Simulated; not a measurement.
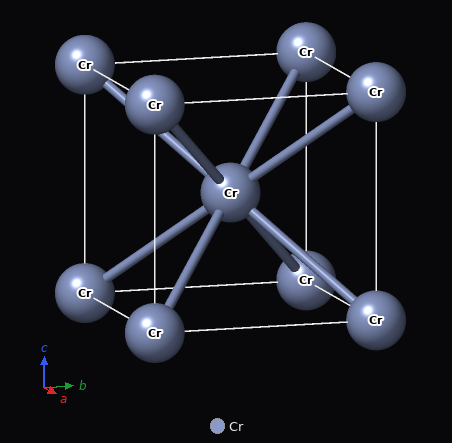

An orthographic ball-and-stick view of the structure, slightly off an axis. The edges of the conventional unit cell are marked.

Cell: a = 2.96 Å, b = 2.96 Å, c = 2.96 Å, α = 90.00°, β = 90.00°, γ = 90.00°.

Bond cut-offs: Cr–Cr up to 2.87 Å (cut-off distances).

The composition is Cr.

> Identify the Bravais lattice.

Body-centred cubic.

> Which space group does it belong to?

Im-3m (No. 229), with Cr on 2a.

> What is the name of this structure type?

Body-centred cubic (W type).

> Give the coordination environment of Cr.

Each Cr has eight Cr in a cubic arrangement at about 2.6 Å. Some metal-metal contacts may not be counted.

> What extended units do the bonds make?

The bonds build a three-dimensional framework.

It derives from the standard structure of this element. Earlier steps of the study may have refined or changed the cell and positions. It was run through an electronic-structure code as a DFT input.

A run of the calculation behind this (2 atoms in its input, 2 SCF iterations) took 43 s of wall time on 2 threads (processor not recorded). The program was a development build.
